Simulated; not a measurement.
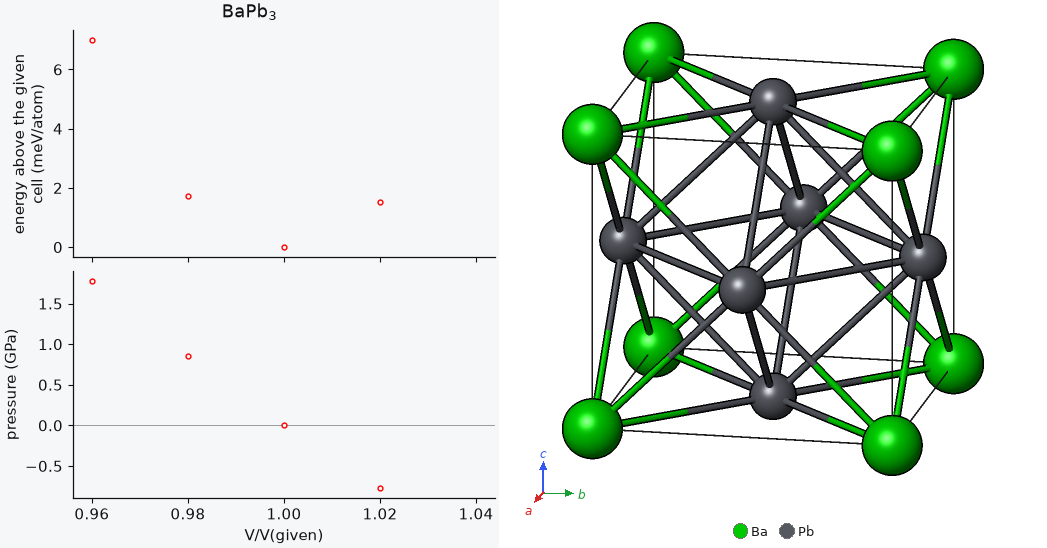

The picture above shows the energy above the given cell and pressure against V/V(given) for BaPb₃, space group Pm-3m (No. 221) (cell built by us, not taken from a database). The conventional cell is drawn beside the plot.

Cell as given: a = 5.032 Å, b = 5.032 Å, c = 5.032 Å, α = 90.00°, β = 90.00°, γ = 90.00°; 4 atoms.

How it was computed, with an electronic-structure code: plane-wave density functional theory, PAW datasets, Gaussian smearing 0.05 eV: equation of state, the given cell scaled in volume with shape and atoms relaxed at each volume (as far as symmetry leaves them free); third-order Birch-Murnaghan fit. Level: PBEsol, no spin polarisation.

- PAW set: soft_2
- wave cutoff: 420 eV
- k mesh: 6×6×6

V(given) is 31.84 Å³/atom.

The point at V/V(given) 1.04 is left out of the plot. What does the calculation give there?

| V/V(given) | energy above the given cell (meV/atom) | pressure (GPa) |
| --- | --- | --- |
| 1.04 | 5.99 | −1.455 |

Timing: 5 of the runs behind this (PBEsol single point; inputs of 4 atoms) took 3 to 9.7 s of wall time each (median 3.1 s), on 4 threads (processor not recorded). The program was a development build.
